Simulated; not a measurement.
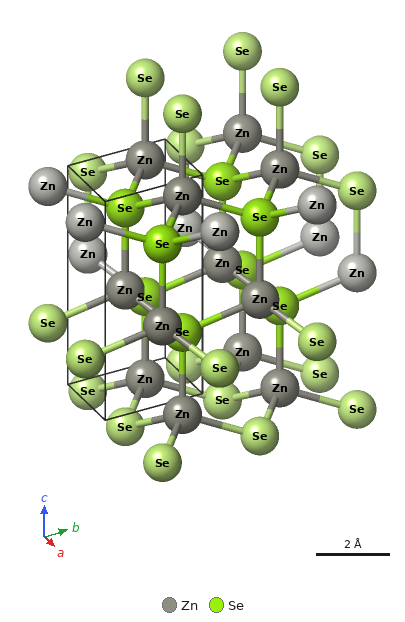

Fig. 1: The input geometry (ball-and-stick view of the cell of the calculation, repeated 2 × 2 × 1, seen slightly off an axis; neighbours outside the cell are drawn fainter).

## Geometry relaxation, with input and output: ZnSe

- system: ZnSe (P6₃mc, 4 atoms in the cell)
- method: DFT, PBE, plane waves, PAW, no spin polarisation

The structure was built on a prototype by a generator.

## Log
```
Engine: dft, aarch64-unknown-linux-gnu
Pseudopotentials: kind: paw
Pseudopotential: Zn, paw, valence charge 12, recommended cutoff 420 eV (normal), Zn.paw
Pseudopotential: Se, paw, valence charge 16, recommended cutoff 420 eV (normal), Se.paw
Functional definition: PBE
  parameter kappa = 0.804
  parameter beta = 0.06672455060314922
  exchange = pbe_x(kappa = kappa, mu = beta*pi^2/3)
  correlation = pbe_c(beta = beta)
Crystal: 4 atoms, lattice volume = 78.806 Å³
Basis set: ecut = 420 eV, 1545 PW (Γ), exchange–correlation on 54×54×90 points (8 copies of the dense FFT grid, shifted against one another)
Bands: 34, of which v1, the nominal top of the filled ones, is band 28 counted from 1 (27 counted from 0)
Symmetry: 12 space group operations
Space group: P63mc (ITA 186), of the structure as read, at distance tolerance 4.3e-5 Å
k-points: 57 of 576 (time reversal used)
Non-local potential: Zn, projectors of the file, l = 0: 2, l = 1: 2, l = 2: 3, l = 3: 1
Non-local potential: Se, projectors of the file, l = 0: 2, l = 1: 2, l = 2: 3, l = 3: 1
PAW form: soft (Blöchl's): semilocal exchange-correlation on the pseudo side does not see the compensation charge
PAW one-centre angular grid: Zn, 590 points (default); XC on 64 Gauss nodes
PAW one-centre angular grid: Se, 590 points (default); XC on 64 Gauss nodes
Initial density: superposition of atomic densities (neutral atoms: chi_scale 0, normalization atom), corrected by the library's trained network
Initial wavefunctions: pseudopotential atomic-orbital guess
Functional: x = pbe(κ = 0.804, μ = 0.2195149727645171), c = pbe(β = 0.06672455060314922)
SCF iter   1: F=—  HF=-17578.431629 eV  |F-HF|=—  |Δ(HF+E_count)|=         —  Δρ=6.15e-4  dr2=2.12e-4  ethr=1.77e-3  ⟨swp⟩=6.3  Hψ=8523  notcnv=0
preconditioner: auto → Resta (q_TF=auto, 2.577 Å⁻¹)  ε∞=5.5  [insulator: Δε(μ)=1.977 eV  Ē_g=11.841 eV  σ=0.020 eV  W_gap=1.00  n_scr=22 (ndim 8)  ℏωp=25.1 eV  f_vac=0.074  D(μ)=0.00/eV (n_scr^D=0)  ε∞_Penn≈5.5]
SCF iter   2: F=—  HF=-17578.431552 eV  |F-HF|=—  |Δ(HF+E_count)|=   7.66e-5  Δρ=4.44e-4  dr2=1.81e-4  ethr=3.78e-7  ⟨swp⟩=2.1  Hψ=4065  notcnv=0  defer=13
SCF iter   3: F=—  HF=-17578.431544 eV  |F-HF|=—  |Δ(HF+E_count)|=   8.81e-6  Δρ=1.80e-4  dr2=2.38e-5  ethr=3.24e-7  ⟨swp⟩=2.0  Hψ=3448  notcnv=0  defer=14
SCF iter   4: F=—  HF=-17578.431546 eV  |F-HF|=—  |Δ(HF+E_count)|=   2.19e-6  Δρ=7.94e-5  dr2=5.03e-6  ethr=4.25e-8  ⟨swp⟩=2.0  Hψ=2878  notcnv=0  defer=14
SCF iter   5: F=—  HF=-17578.431543 eV  |F-HF|=—  |Δ(HF+E_count)|=   2.91e-6  Δρ=4.18e-5  dr2=9.59e-7  ethr=8.98e-9  ⟨swp⟩=2.0  Hψ=3448  notcnv=0  defer=14
SCF iter   6: F=—  HF=-17578.431543 eV  |F-HF|=—  |Δ(HF+E_count)|=   1.81e-7  Δρ=2.30e-5  dr2=3.05e-7  ethr=1.71e-9  ⟨swp⟩=2.0  Hψ=2764  notcnv=0  defer=14
SCF iter   7: F=-17578.431543 eV  HF=-17578.431543 eV  |F-HF|=1.12e-8  |Δ(HF+E_count)|=   1.76e-7  Δρ=5.59e-6  dr2=2.59e-8  ethr=1.79e-10  ⟨swp⟩=4.7  Hψ=7467  notcnv=0
SCF 1 converged in 7 iterations: F = -17578.431543 eV  dr2 = 2.59e-8
  greatest PAW one-centre occupation: 1.000 electrons in one spin orbital (limit 2), on the Se atom at site 2 (counted from 0), in its partial waves of l = 2
relax step   1: F+E_penalty+E_count = -17578.43154280 eV  Δ(F+E_penalty+E_count) = +0.000e0 eV  max|allowed force component| = 1.289e-2 eV/Å  Δτ_max = 0.0000 Å  P = +15.206 GPa  Ω = 78.806 Å³  (7 SCF iters, dr2 threshold 1.00e-7 eV, accepted)
Crystal: 4 atoms, lattice volume = 88.666 Å³
Basis set: ecut = 420 eV, 1761 PW (Γ), exchange–correlation on 54×54×90 points (8 copies of the dense FFT grid, shifted against one another)
Initial density: handed on by an earlier stage of this run
Initial wavefunctions: those handed on with the density
iter 1 solved again at ethr=2.82e-5 eV; its pass at ethr=3.10e-3 eV (dr2=1.58e-2 eV) is discarded
SCF iter   1: F=—  HF=-17578.985443 eV  |F-HF|=—  |Δ(HF+E_count)|=         —  Δρ=4.47e-3  dr2=1.57e-2  ethr=2.82e-5  ⟨swp⟩=1.2  Hψ=11566  notcnv=0
preconditioner: auto → Resta (q_TF=auto, 2.527 Å⁻¹)  ε∞=5.4  [insulator: Δε(μ)=1.458 eV  Ē_g=11.235 eV  σ=0.020 eV  W_gap=1.00  n_scr=22 (ndim 8)  ℏωp=23.7 eV  f_vac=0.124  D(μ)=0.00/eV (n_scr^D=0)  ε∞_Penn≈5.4]
SCF iter   2: F=—  HF=-17578.984402 eV  |F-HF|=—  |Δ(HF+E_count)|=   1.04e-3  Δρ=2.81e-3  dr2=7.13e-3  ethr=2.81e-5  ⟨swp⟩=2.0  Hψ=2280  notcnv=0
SCF iter   3: F=—  HF=-17578.984818 eV  |F-HF|=—  |Δ(HF+E_count)|=   4.16e-4  Δρ=4.80e-4  dr2=3.87e-4  ethr=1.27e-5  ⟨swp⟩=2.6  Hψ=2759  notcnv=0
SCF iter   4: F=—  HF=-17578.985050 eV  |F-HF|=—  |Δ(HF+E_count)|=   2.32e-4  Δρ=3.01e-4  dr2=9.69e-5  ethr=6.92e-7  ⟨swp⟩=2.0  Hψ=3591  notcnv=0
SCF iter   5: F=—  HF=-17578.985190 eV  |F-HF|=—  |Δ(HF+E_count)|=   1.40e-4  Δρ=1.51e-4  dr2=1.75e-5  ethr=1.73e-7  ⟨swp⟩=2.0  Hψ=3563  notcnv=0
SCF iter   6: F=—  HF=-17578.985213 eV  |F-HF|=—  |Δ(HF+E_count)|=   2.29e-5  Δρ=7.93e-5  dr2=4.91e-6  ethr=3.13e-8  ⟨swp⟩=2.0  Hψ=3534  notcnv=0
SCF iter   7: F=-17578.985219 eV  HF=-17578.985217 eV  |F-HF|=1.34e-6  |Δ(HF+E_count)|=   4.32e-6  Δρ=1.87e-5  dr2=3.88e-7  ethr=7.14e-10  ⟨swp⟩=3.8  Hψ=8556  notcnv=0
SCF 2 converged in 7 iterations: F = -17578.985219 eV  dr2 = 3.88e-7
  greatest PAW one-centre occupation: 1.000 electrons in one spin orbital (limit 2), on the Se atom at site 3 (counted from 0), in its partial waves of l = 2
relax step   2: F+E_penalty+E_count = -17578.98521868 eV  Δ(F+E_penalty+E_count) = -5.537e-1 eV  max|allowed force component| = 7.466e-3 eV/Å  Δτ_max = 0.0060 Å  P = +3.987 GPa  Ω = 88.666 Å³  energy of the carried Pulay correction = -4.321e-3 eV  (7 SCF iters, dr2 threshold 4.00e-7 eV, accepted)
Crystal: 4 atoms, lattice volume = 92.806 Å³
Basis set: ecut = 420 eV, 1799 PW (Γ), exchange–correlation on 54×54×90 points (8 copies of the dense FFT grid, shifted against one another)
iter 1 solved again at ethr=4.50e-6 eV; its pass at ethr=3.10e-3 eV (dr2=2.52e-3 eV) is discarded
SCF iter   1: F=—  HF=-17579.045749 eV  |F-HF|=—  |Δ(HF+E_count)|=         —  Δρ=1.50e-3  dr2=2.38e-3  ethr=4.50e-6  ⟨swp⟩=2.1  Hψ=11385  notcnv=0
preconditioner: auto → Resta (q_TF=auto, 2.508 Å⁻¹)  ε∞=5.4  [insulator: Δε(μ)=1.261 eV  Ē_g=11.028 eV  σ=0.020 eV  W_gap=1.00  n_scr=22 (ndim 8)  ℏωp=23.1 eV  f_vac=0.122  D(μ)=0.00/eV (n_scr^D=0)  ε∞_Penn≈5.4]
SCF iter   2: F=—  HF=-17579.045461 eV  |F-HF|=—  |Δ(HF+E_count)|=   2.88e-4  Δρ=1.01e-3  dr2=9.97e-4  ethr=4.25e-6  ⟨swp⟩=1.5  Hψ=1991  notcnv=0
SCF iter   3: F=—  HF=-17579.045541 eV  |F-HF|=—  |Δ(HF+E_count)|=   8.02e-5  Δρ=3.61e-4  dr2=1.26e-4  ethr=1.78e-6  ⟨swp⟩=2.0  Hψ=3193  notcnv=0
SCF iter   4: F=—  HF=-17579.045531 eV  |F-HF|=—  |Δ(HF+E_count)|=   1.06e-5  Δρ=1.96e-4  dr2=4.23e-5  ethr=2.25e-7  ⟨swp⟩=2.0  Hψ=2964  notcnv=0
SCF iter   5: F=—  HF=-17579.045562 eV  |F-HF|=—  |Δ(HF+E_count)|=   3.13e-5  Δρ=7.97e-5  dr2=5.94e-6  ethr=7.55e-8  ⟨swp⟩=2.0  Hψ=2964  notcnv=0
SCF iter   6: F=—  HF=-17579.045564 eV  |F-HF|=—  |Δ(HF+E_count)|=   2.47e-6  Δρ=5.43e-5  dr2=2.36e-6  ethr=1.06e-8  ⟨swp⟩=2.0  Hψ=3456  notcnv=0
SCF iter   7: F=-17579.045565 eV  HF=-17579.045565 eV  |F-HF|=1.87e-7  |Δ(HF+E_count)|=   9.55e-7  Δρ=1.29e-5  dr2=2.05e-7  ethr=7.14e-10  ⟨swp⟩=3.0  Hψ=8889  notcnv=0
SCF 3 converged in 7 iterations: F = -17579.045565 eV  dr2 = 2.05e-7
relax step   3: F+E_penalty+E_count = -17579.04556546 eV  Δ(F+E_penalty+E_count) = -6.035e-2 eV  max|allowed force component| = 1.274e-2 eV/Å  Δτ_max = 0.0023 Å  P = +0.926 GPa  Ω = 92.806 Å³  energy of the carried Pulay correction = -5.989e-3 eV  (7 SCF iters, dr2 threshold 4.00e-7 eV, accepted)
Crystal: 4 atoms, lattice volume = 94.415 Å³
Basis set: ecut = 420 eV, 1811 PW (Γ), exchange–correlation on 54×54×90 points (8 copies of the dense FFT grid, shifted against one another)
iter 1 solved again at ethr=7.78e-7 eV; its pass at ethr=3.10e-3 eV (dr2=4.35e-4 eV) is discarded
SCF iter   1: F=—  HF=-17579.049158 eV  |F-HF|=—  |Δ(HF+E_count)|=         —  Δρ=5.95e-4  dr2=3.82e-4  ethr=7.78e-7  ⟨swp⟩=3.0  Hψ=11015  notcnv=0
preconditioner: auto → Resta (q_TF=auto, 2.501 Å⁻¹)  ε∞=5.4  [insulator: Δε(μ)=1.189 eV  Ē_g=10.961 eV  σ=0.020 eV  W_gap=1.00  n_scr=22 (ndim 8)  ℏωp=22.9 eV  f_vac=0.123  D(μ)=0.00/eV (n_scr^D=0)  ε∞_Penn≈5.4]
SCF iter   2: F=—  HF=-17579.049119 eV  |F-HF|=—  |Δ(HF+E_count)|=   3.89e-5  Δρ=4.10e-4  dr2=1.43e-4  ethr=6.81e-7  ⟨swp⟩=2.3  Hψ=2541  notcnv=0
SCF iter   3: F=—  HF=-17579.049141 eV  |F-HF|=—  |Δ(HF+E_count)|=   2.25e-5  Δρ=2.36e-4  dr2=4.79e-5  ethr=2.55e-7  ⟨swp⟩=2.0  Hψ=2798  notcnv=0
SCF iter   4: F=—  HF=-17579.049120 eV  |F-HF|=—  |Δ(HF+E_count)|=   2.10e-5  Δρ=6.31e-5  dr2=5.85e-6  ethr=8.55e-8  ⟨swp⟩=2.0  Hψ=2850  notcnv=0
SCF iter   5: F=-17579.049126 eV  HF=-17579.049126 eV  |F-HF|=7.01e-7  |Δ(HF+E_count)|=   5.42e-6  Δρ=1.66e-5  dr2=3.66e-7  ethr=7.14e-10  ⟨swp⟩=4.0  Hψ=8942  notcnv=0
SCF 4 converged in 5 iterations: F = -17579.049126 eV  dr2 = 3.66e-7
relax step   4: F+E_penalty+E_count = -17579.04912625 eV  Δ(F+E_penalty+E_count) = -3.561e-3 eV  max|allowed force component| = 5.647e-3 eV/Å  Δτ_max = 0.0019 Å  P = -0.084 GPa  Ω = 94.415 Å³  energy of the carried Pulay correction = -6.615e-3 eV  (5 SCF iters, dr2 threshold 4.00e-7 eV, accepted)
Crystal: 4 atoms, lattice volume = 94.277 Å³
iter 1 solved again at ethr=1.28e-8 eV; its pass at ethr=3.10e-3 eV (dr2=7.17e-6 eV) is discarded
SCF iter   1: F=—  HF=-17579.049207 eV  |F-HF|=—  |Δ(HF+E_count)|=         —  Δρ=8.04e-5  dr2=4.00e-6  ethr=1.28e-8  ⟨swp⟩=3.0  Hψ=10530  notcnv=0
preconditioner: auto → Resta (q_TF=auto, 2.501 Å⁻¹)  ε∞=5.4  [insulator: Δε(μ)=1.190 eV  Ē_g=10.977 eV  σ=0.020 eV  W_gap=1.00  n_scr=22 (ndim 8)  ℏωp=22.9 eV  f_vac=0.120  D(μ)=0.00/eV (n_scr^D=0)  ε∞_Penn≈5.4]
SCF iter   2: F=—  HF=-17579.049224 eV  |F-HF|=—  |Δ(HF+E_count)|=   1.69e-5  Δρ=4.57e-5  dr2=1.17e-6  ethr=7.15e-9  ⟨swp⟩=2.9  Hψ=3755  notcnv=0
SCF iter   3: F=—  HF=-17579.049224 eV  |F-HF|=—  |Δ(HF+E_count)|=   5.83e-8  Δρ=1.69e-5  dr2=2.02e-7  ethr=2.09e-9  ⟨swp⟩=2.1  Hψ=2948  notcnv=0
SCF iter   4: F=-17579.049224 eV  HF=-17579.049224 eV  |F-HF|=2.51e-9  |Δ(HF+E_count)|=   1.02e-7  Δρ=6.31e-6  dr2=3.00e-8  ethr=6.36e-11  ⟨swp⟩=4.0  Hψ=9511  notcnv=0
SCF 5 converged in 4 iterations: F = -17579.049224 eV  dr2 = 3.00e-8
relax step   5: F+E_penalty+E_count = -17579.04922393 eV  Δ(F+E_penalty+E_count) = -9.767e-5 eV  max|allowed force component| = 1.807e-4 eV/Å  Δτ_max = 0.0005 Å  P = -0.001 GPa  Ω = 94.277 Å³  energy of the carried Pulay correction = -6.562e-3 eV  (4 SCF iters, dr2 threshold 3.56e-8 eV, accepted)
Basis set: ecut = 420 eV, 1811 PW (Γ), exchange–correlation on 60×60×90 points (8 copies of the dense FFT grid, shifted against one another)
Initial wavefunctions: pseudopotential atomic-orbital guess (no wavefunctions were taken with the density)
iter 1 solved again at ethr=3.20e-7 eV; its pass at ethr=3.10e-3 eV (dr2=1.79e-4 eV) is discarded
SCF iter   1: F=—  HF=-17579.015089 eV  |F-HF|=—  |Δ(HF+E_count)|=         —  Δρ=1.66e-3  dr2=9.81e-5  ethr=3.20e-7  ⟨swp⟩=2.4  Hψ=12334  notcnv=0
preconditioner: auto → Resta (q_TF=auto, 2.501 Å⁻¹)  ε∞=5.4  [insulator: Δε(μ)=1.198 eV  Ē_g=10.982 eV  σ=0.020 eV  W_gap=1.00  n_scr=22 (ndim 8)  ℏωp=22.9 eV  f_vac=0.121  D(μ)=0.00/eV (n_scr^D=0)  ε∞_Penn≈5.4]
SCF iter   2: F=—  HF=-17579.044593 eV  |F-HF|=—  |Δ(HF+E_count)|=   2.95e-2  Δρ=8.50e-4  dr2=3.00e-5  ethr=1.75e-7  ⟨swp⟩=2.0  Hψ=3283  notcnv=0
SCF iter   3: F=—  HF=-17579.055319 eV  |F-HF|=—  |Δ(HF+E_count)|=   1.07e-2  Δρ=1.71e-4  dr2=2.35e-6  ethr=5.35e-8  ⟨swp⟩=2.0  Hψ=3270  notcnv=0
SCF iter   4: F=—  HF=-17579.055716 eV  |F-HF|=—  |Δ(HF+E_count)|=   3.98e-4  Δρ=5.26e-5  dr2=7.58e-7  ethr=4.19e-9  ⟨swp⟩=2.1  Hψ=3482  notcnv=0
SCF iter   5: F=—  HF=-17579.055742 eV  |F-HF|=—  |Δ(HF+E_count)|=   2.53e-5  Δρ=1.78e-5  dr2=1.82e-7  ethr=1.35e-9  ⟨swp⟩=2.1  Hψ=2991  notcnv=0
SCF iter   6: F=—  HF=-17579.055745 eV  |F-HF|=—  |Δ(HF+E_count)|=   3.08e-6  Δρ=8.24e-6  dr2=5.96e-8  ethr=3.25e-10  ⟨swp⟩=2.5  Hψ=3262  notcnv=0
SCF iter   7: F=—  HF=-17579.055745 eV  |F-HF|=—  |Δ(HF+E_count)|=   6.67e-7  Δρ=1.76e-6  dr2=3.40e-9  ethr=1.06e-10  ⟨swp⟩=2.0  Hψ=2964  notcnv=0
SCF iter   8: F=—  HF=-17579.055745 eV  |F-HF|=—  |Δ(HF+E_count)|=   1.01e-8  Δρ=8.45e-7  dr2=3.15e-10  ethr=6.07e-12  ⟨swp⟩=2.0  Hψ=3038  notcnv=0
SCF iter   9: F=-17579.055745 eV  HF=-17579.055745 eV  |F-HF|=5.09e-11  |Δ(HF+E_count)|=   4.41e-9  Δρ=1.21e-7  dr2=1.69e-11  ethr=1.00e-12  ⟨swp⟩=3.2  Hψ=8150  notcnv=0
SCF 6 converged in 9 iterations: F = -17579.055745 eV  dr2 = 1.69e-11
relax step   6: F+E_penalty+E_count = -17579.05574545 eV  Δ(F+E_penalty+E_count) = -6.522e-3 eV  max|allowed force component| = 5.693e-5 eV/Å  Δτ_max = 0.0000 Å  P = +0.015 GPa  Ω = 94.277 Å³  stress off target by 1.84e-2 GPa  SCF on the basis re-selected at this cell (its energy is not comparable with the rows above)  (9 SCF iters)
```

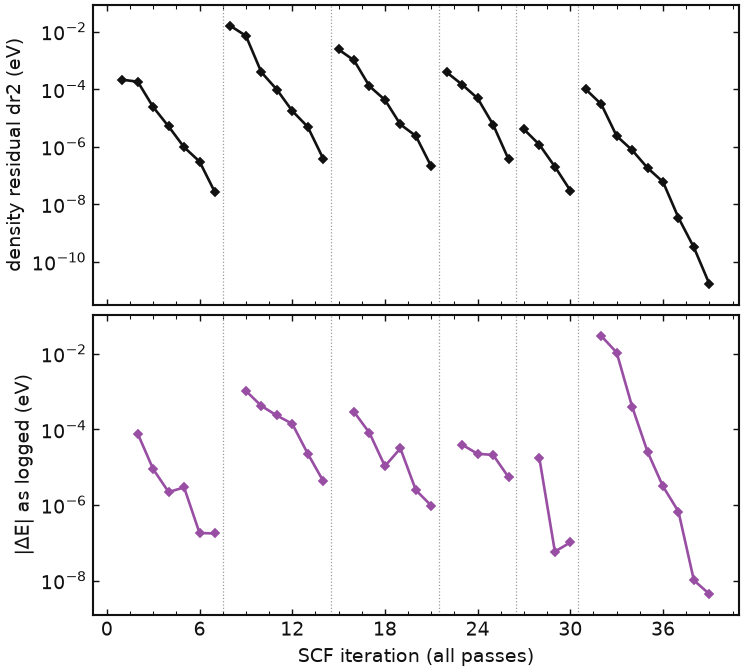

Fig. 2: Convergence of the self-consistent field: density residual dr2 and size of the energy change against the SCF iteration. The dotted lines part the SCF passes of the relaxation: geometry steps, rejected trials and re-solves on a re-selected basis. The 6 passes take 4 to 9 iterations each, 39 in all.

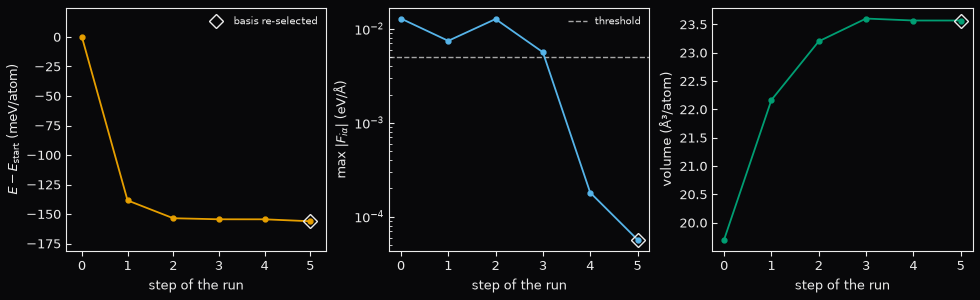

Fig. 3: Progress of the relaxation, step by step (the first geometry is step 0 here and step 1 in the log).

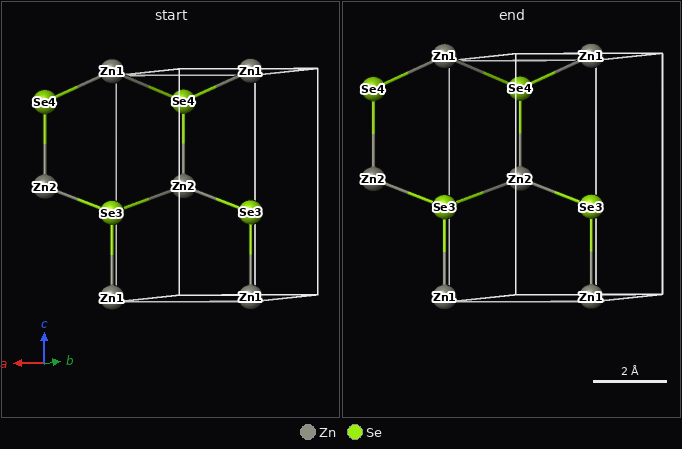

Fig. 4: Before (left) and after (right) the relaxation, at one scale (ball-and-stick view of the cell of the calculation, repeated 2 × 1 × 1, seen at an oblique angle). No atom moves by more than 0.005 Å relative to the cell. Cell: a = b 3.820 → 4.047 Å (+6.0 %), c 6.237 → 6.646 Å (+6.5 %). Volume +19.6 %. Distances before and after: Zn1–Se3 2.339 → 2.487 Å, Zn1–Se4 2.339 → 2.482 Å. The space group stays P6_3mc (No. 186). After 4 geometry steps the energy has fallen by 154 meV per atom. Largest force component: 0.013 eV/Å at the start, under 0.0001 eV/Å at the end. The pressure goes from 15.21 to 0.02 GPa. A last SCF at the same geometry on a re-selected plane-wave basis shifts the energy by −1.6 meV per atom. (Atoms are counted from 1 in the order of the input.)

```
basis re-selected at this cell: Δ(F+E_penalty+E_count) = -6.522e-3 eV, ΔP = +0.016 GPa vs the last step (what re-selecting the basis moved, of the pressure what is left beyond the Pulay correction that the steps carried, after the strain that the cell walked since its last selection, with what the two solves' SCF thresholds leave and, on support functions, any second-order correction that the steps lacked; it is no measure of the basis error at this ecutwfc). The dense FFT grid was sized anew with the basis: this SCF ran on 30×30×45 points, the steps before it on 27×27×45, so part of this shift can come from that change (see relax.cell in the input reference). This SCF's stress stands 1.84e-2 GPa from its target on what of the cell is left free (relax.cell.stress_tol is 5.00e-2 GPa) and its largest allowed force component is 5.69e-5 eV/Å (relax.f_tol is 5.00e-3 eV/Å): within both
SCF converged after 9 iterations
Free energy (F): -17579.055745 eV
Harris-Foulkes:  -17579.055745 eV  (|F-HF|=5.09e-11)
Internal energy: -17579.055745 eV  (E = F + TS)
E sigma→0 (E₀):  -17579.055745 eV
Fermi energy:    6.936415 eV
--- Per-component energies (eV) ---
  E_band       = -783.833389
  E_kinetic    = 498.709105
  E_local      = -8901.677577  (includes V_loc(G=0)·N_el)
  E_nonlocal   = 37.479989
  E_hartree    = 4119.460039
  E_xc         = -482.042955
  E_vxc        = -299.293358  (∫ρ·V_xc dr)
  E_paw        = -7479.647568  (= ΣΔE_a)
  E_vpaw       = -357.969627  (= ΣTr[D̂ρ^β])
  E_aug_tail   = -0.001840  (compensation charges beyond the density's cutoff)
  E_ewald      = -5371.334939
  E_smearing   = -0.000000  (= −TS)
  E_closure    = 0.000000  (closes the sum)
  Σ components = -17579.055745   (vs F -17579.055745, Δ=0.00e0)
--- Forces (eV/Å), atoms counted from 1 ---
  atom   1  Zn     0.00000000    -0.00000000    -0.00005682
  atom   2  Zn    -0.00000000     0.00000000    -0.00005682
  atom   3  Se     0.00000000    -0.00000000     0.00005704
  atom   4  Se    -0.00000000     0.00000000     0.00005704
  max |Σ_I F_I| component: 4.43e-7 eV/Å
--- Stress (GPa, compression-positive) ---
        0.013581      -0.000000      -0.000000
       -0.000000       0.013581      -0.000000
       -0.000000      -0.000000       0.018412
  P = ⅓ Tr σ = 0.0152 GPa (0.152 kbar)
--- Relaxed structure (5 steps of the walk, 5 accepted, 1 SCFs on fresh bases) ---
  F+E_penalty+E_count = -17579.05574545 eV   max|allowed force component| = 5.693e-5 eV/Å   (the final SCF, on the basis selected at the relaxed cell)
  cell:  # Å, volume = 94.2774 Å³
    - [4.047265516592209, 9.15096599314704e-34, 7.043667765474037e-17]
    - [-2.0236327582961047, 3.505034753229603, -3.5218338827370176e-17]
    - [1.1502309460950525e-16, 1.4943527466720017e-33, 6.645898245140365]
  atoms:
    - { symbol: Zn, position: [0.3333333333333333, 0.6666666666666666, 0.0003626073058743548] }
    - { symbol: Zn, position: [0.6666666666666665, 0.3333333333333333, 0.5003626073058742] }
    - { symbol: Se, position: [0.3333333333333333, 0.6666666666666666, 0.37463739269412555] }
    - { symbol: Se, position: [0.6666666666666665, 0.3333333333333333, 0.8746373926941254] }
```

The run was set up as follows.

## The input
```yaml
crystal:
  lattice:
    - [3.8195710056, 0.0, 0.0]
    - [-1.9097855028, 3.3078455224, 0.0]
    - [0.0, 0.0, 6.2373594521]
  atoms:
    - { symbol: Zn, position: [0.3333333333, 0.6666666667, 0.0] }
    - { symbol: Zn, position: [0.6666666667, 0.3333333333, 0.5] }
    - { symbol: Se, position: [0.3333333333, 0.6666666667, 0.375] }
    - { symbol: Se, position: [0.6666666667, 0.3333333333, 0.875] }
kpoints:
  mp_grid: { grid: [12, 12, 4] }
hamiltonian:
  xc: pbe
scf:
  occupations: { method: fermi_dirac, width: 0.02 }
relax:
  f_tol: 0.005
  cell: {}
```

## Results in brief

- outcome: converged
- space group (tolerance 0.01 Å): P6₃mc (186)
- electrons treated: 56
- free energy: −17579.0557 eV
- Fermi energy: 6.936 eV
- pressure: 0.02 GPa
- final volume: 94.28 Å³
- largest force (length of the vector) at the end: under 0.001 eV/Å
- final cell: a = 4.047 Å, b = 4.047 Å, c = 6.646 Å, α = 90.00°, β = 90.00°, γ = 120.00°
- hardware: 2 threads of an Arm (aarch64) CPU, shared host
- wall time: 73 s (CPU time 2.4 min)
- peak memory: 0.47 GiB
